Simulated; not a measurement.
**Ir: a changed input and its effect**

System: Ir (P6/mmm, 3 atoms in the cell).
Method of the first run: DFT, PBEsol, plane waves (420 eV) with PAW, scalar-relativistic, no spin polarisation.

Text and figures count atoms from 1; the logs count them from 0 in places.

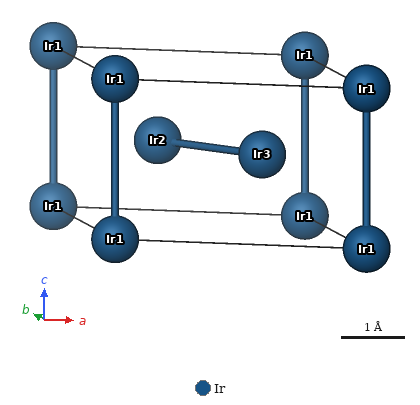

**Figure 1.** The structure (ball-and-stick view of the cell of the calculation, seen slightly off an axis; atoms are numbered from 1 in the order of the input).

**Input, the first run**
```yaml
crystal:
  lattice:
    - [4.2154742936, 0.0, 0.0]
    - [-2.1077371468, 3.6507078272, 0.0]
    - [0.0, 0.0, 2.6001574728]
  atoms:
    - { symbol: Ir, position: [0.0, 0.0, 0.0] }
    - { symbol: Ir, position: [0.3333333333, 0.6666666667, 0.5] }
    - { symbol: Ir, position: [0.6666666667, 0.3333333333, 0.5] }
hamiltonian:
  xc: pbesol
  pseudopotentials:
    kind: paw
    paw:
      Ir: "pseudopotentials/Ir.paw"
basis:
  ecutwfc: 420
  fft_grid_basis: typed
kpoints:
  mp_grid: { grid: [11, 11, 15], shift: [0, 0, 0] }
magnetization:
  spin_polarized: false
scf:
  occupations: { method: fermi_dirac, width: 0.1 }
output:
  stress: true
```

Hardware: 2 threads of an Arm (aarch64) CPU, shared host.

**Output, shortened to warnings, some set-up lines, iterations and results (the first run)**
```
Warning: [file] the record states the generating functional pbe (its physics header spells it `PBE`), which answers neither for hamiltonian.xc's functional nor for the pbesol family's — results may be inconsistent (PPs are generated against a specific XC)
Basis set: ecut = 420 eV, 783 PW (Γ)
Symmetry: 24 space group operations
k-points: 128 of 1815
Initial density: superposition of atomic densities (neutral atoms: chi_scale 0, normalization atom), corrected by the library's trained network
[...]
SCF iter   1: F=—  HF=-35395.735206 eV  |F-HF|=—  |Δ(HF+E_count)|=         —  Δρ=1.04e-2  dr2=2.00e-2  ethr=1.77e-3  ⟨swp⟩=5.4  Hψ=14120  notcnv=0
SCF iter   2: F=—  HF=-35395.733870 eV  |F-HF|=—  |Δ(HF+E_count)|=   1.34e-3  Δρ=6.01e-3  dr2=7.82e-3  ethr=3.91e-5  ⟨swp⟩=2.0  Hψ=5692  notcnv=0
SCF iter   3: F=—  HF=-35395.732843 eV  |F-HF|=—  |Δ(HF+E_count)|=   1.03e-3  Δρ=4.54e-4  dr2=7.53e-5  ethr=1.53e-5  ⟨swp⟩=2.1  Hψ=5419  notcnv=0
SCF iter   4: F=—  HF=-35395.732833 eV  |F-HF|=—  |Δ(HF+E_count)|=   9.70e-6  Δρ=2.17e-4  dr2=1.89e-5  ethr=1.48e-7  ⟨swp⟩=2.1  Hψ=6637  notcnv=0
SCF iter   5: F=-35395.732828 eV  HF=-35395.732828 eV  |F-HF|=3.10e-8  |Δ(HF+E_count)|=   5.17e-6  Δρ=2.49e-5  dr2=8.68e-8  ethr=3.71e-8  ⟨swp⟩=2.5  Hψ=6297  notcnv=0
SCF iter   6: F=-35395.732828 eV  HF=-35395.732828 eV  |F-HF|=1.38e-9  |Δ(HF+E_count)|=   2.10e-9  Δρ=3.43e-6  dr2=2.36e-9  ethr=1.70e-10  ⟨swp⟩=2.0  Hψ=13574  notcnv=0
SCF 1 converged in 6 iterations: F = -35395.732828 eV  dr2 = 2.36e-9
SCF converged after 6 iterations
Free energy (F): -35395.732828 eV
Harris-Foulkes:  -35395.732828 eV  (|F-HF|=1.38e-9)
Internal energy: -35395.603334 eV  (E = F + TS)
E sigma→0 (E₀):  -35395.668081 eV
Entropy (-TS):   -0.129493 eV (-43.164 meV/atom)
Fermi energy:    27.610431 eV
--- Per-component energies (eV) ---
  E_band       = -168.702221
  E_kinetic    = 1882.301502
  E_local      = -3025.725254  (includes V_loc(G=0)·N_el)
  E_nonlocal   = 229.902087
  E_hartree    = 1177.532882
  E_xc         = -803.549036
  E_vxc        = -904.432559  (∫ρ·V_xc dr)
  E_paw        = -27267.970277  (= ΣΔE_a)
  E_vpaw       = -705.812530  (= ΣTr[D̂ρ^β])
  E_aug_tail   = 0.000170  (compensation charges beyond the density's cutoff)
  E_ewald      = -7588.891262
  E_core_change = 0.795854  (= ΣΔE_core)
  E_smearing   = -0.129493  (= −TS)
  E_closure    = 0.000000  (closes the sum)
  Σ components = -35395.732828   (vs F -35395.732828, Δ=0.00e0)
--- Stress (GPa, compression-positive) ---
       38.170459       0.000000       0.000000
        0.000000      38.170459       0.000000
        0.000000       0.000000      33.895357
  P = ⅓ Tr σ = 36.7454 GPa (367.454 kbar)
```

The input of the second run differs as follows (lines with − go, lines with + come):
```diff
-    - [4.2154742936, 0.0, 0.0]
-    - [-2.1077371468, 3.6507078272, 0.0]
-    - [0.0, 0.0, 2.6001574728]
+    - [4.4469108331, 0.0, 0.0]
+    - [-2.2234554165, 3.8511377499, 0.0]
+    - [0.0, 0.0, 2.7429104363]
```

What does this change do to the results?

With the same functional and potentials, the second run lies 33.5 meV per atom lower. The pressure goes from 36.75 to −22.68 GPa. The volume per atom goes from 13.34 to 15.66 Å³. The number of SCF iterations is the same. The plane waves at Γ go from 783 to 939.

**Output, shortened to warnings, some set-up lines, iterations and results (the second run)**
```
Warning: [file] the record states the generating functional pbe (its physics header spells it `PBE`), which answers neither for hamiltonian.xc's functional nor for the pbesol family's — results may be inconsistent (PPs are generated against a specific XC)
Basis set: ecut = 420 eV, 939 PW (Γ)
Symmetry: 24 space group operations
k-points: 128 of 1815
Initial density: superposition of atomic densities (neutral atoms: chi_scale 0, normalization atom), corrected by the library's trained network
[...]
SCF iter   1: F=—  HF=-35395.842244 eV  |F-HF|=—  |Δ(HF+E_count)|=         —  Δρ=1.32e-2  dr2=1.12e-1  ethr=1.77e-3  ⟨swp⟩=4.7  Hψ=13002  notcnv=0
SCF iter   2: F=—  HF=-35395.838889 eV  |F-HF|=—  |Δ(HF+E_count)|=   3.35e-3  Δρ=8.94e-3  dr2=6.48e-2  ethr=2.19e-4  ⟨swp⟩=1.0  Hψ=4993  notcnv=0
SCF iter   3: F=—  HF=-35395.833296 eV  |F-HF|=—  |Δ(HF+E_count)|=   5.59e-3  Δρ=1.34e-3  dr2=1.09e-3  ethr=1.27e-4  ⟨swp⟩=1.0  Hψ=3968  notcnv=0
SCF iter   4: F=—  HF=-35395.833229 eV  |F-HF|=—  |Δ(HF+E_count)|=   6.70e-5  Δρ=4.03e-4  dr2=4.10e-5  ethr=2.13e-6  ⟨swp⟩=2.0  Hψ=5444  notcnv=0
SCF iter   5: F=—  HF=-35395.833223 eV  |F-HF|=—  |Δ(HF+E_count)|=   5.94e-6  Δρ=4.47e-5  dr2=5.82e-7  ethr=8.04e-8  ⟨swp⟩=2.0  Hψ=5694  notcnv=0
SCF iter   6: F=-35395.833223 eV  HF=-35395.833223 eV  |F-HF|=2.37e-8  |Δ(HF+E_count)|=   1.60e-7  Δρ=1.18e-5  dr2=4.21e-8  ethr=1.96e-10  ⟨swp⟩=4.0  Hψ=13064  notcnv=0
SCF 1 converged in 6 iterations: F = -35395.833223 eV  dr2 = 4.21e-8
SCF converged after 6 iterations
Free energy (F): -35395.833223 eV
Harris-Foulkes:  -35395.833223 eV  (|F-HF|=2.37e-8)
Internal energy: -35395.667561 eV  (E = F + TS)
E sigma→0 (E₀):  -35395.750392 eV
Entropy (-TS):   -0.165663 eV (-55.221 meV/atom)
Fermi energy:    22.520435 eV
--- Per-component energies (eV) ---
  E_band       = -392.312461
  E_kinetic    = 1859.874374
  E_local      = -3575.520410  (includes V_loc(G=0)·N_el)
  E_nonlocal   = 228.060160
  E_hartree    = 1345.531136
  E_xc         = -794.799652
  E_vxc        = -892.853647  (∫ρ·V_xc dr)
  E_paw        = -27265.676793  (= ΣΔE_a)
  E_vpaw       = -702.939940  (= ΣTr[D̂ρ^β])
  E_aug_tail   = 0.000195  (compensation charges beyond the density's cutoff)
  E_ewald      = -7193.932425
  E_core_change = 0.795854  (= ΣΔE_core)
  E_smearing   = -0.165663  (= −TS)
  E_closure    = -0.000000  (closes the sum)
  Σ components = -35395.833223   (vs F -35395.833223, Δ=0.00e0)
--- Stress (GPa, compression-positive) ---
      -23.320942       0.000000       0.000000
        0.000000     -23.320942       0.000000
        0.000000       0.000000     -21.402901
  P = ⅓ Tr σ = -22.6816 GPa (-226.816 kbar)
```

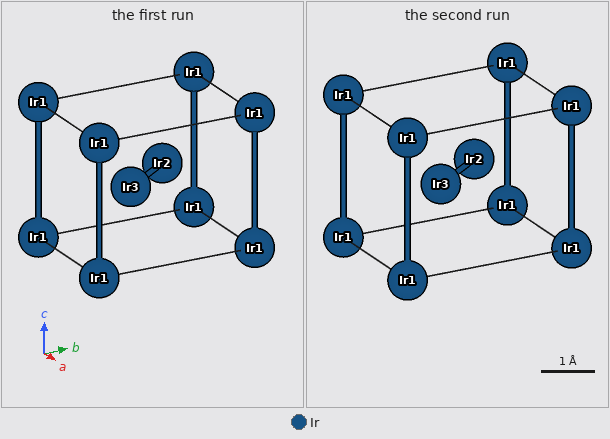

**Figure 2.** The two input geometries at one scale (ball-and-stick view of the cell of the calculation, seen slightly off an axis). The atoms keep their places relative to the cell (all moves are under 0.005 Å). The volume changes by +17.4 %, with a = b 4.215 → 4.447 Å (+5.5 %), c 2.600 → 2.743 Å (+5.5 %). Among the contacts that change: Ir1–Ir1 2.600 → 2.743 Å, Ir2–Ir3 2.434 → 2.567 Å.

**The two runs side by side**

| quantity | the first run | the second run |
| --- | --- | --- |
| outcome | converged | converged |
| free energy per atom (eV) | −11798.5776 | −11798.6111 |
| energy per atom, smearing taken to zero (eV) | −11798.5560 | −11798.5835 |
| pressure (GPa) | 36.75 | −22.68 |
| volume per atom (Å³) | 13.34 | 15.66 |
| SCF iterations | 6 | 6 |
| irreducible k-points | 128 | 128 |
| plane waves at Γ | 783 | 939 |
| wall time (shared host) | 5 s | 5.6 s |

For both runs: Warnings: the PAW datasets were made with another functional. Spin–orbit coupling is left out, which matters for Ir. For the first run: The cell is under a pressure of 37 GPa at this level, so it is not at its volume of zero pressure. For the second run: The cell is under a tension of 23 GPa at this level, so it is not at its volume of zero pressure.
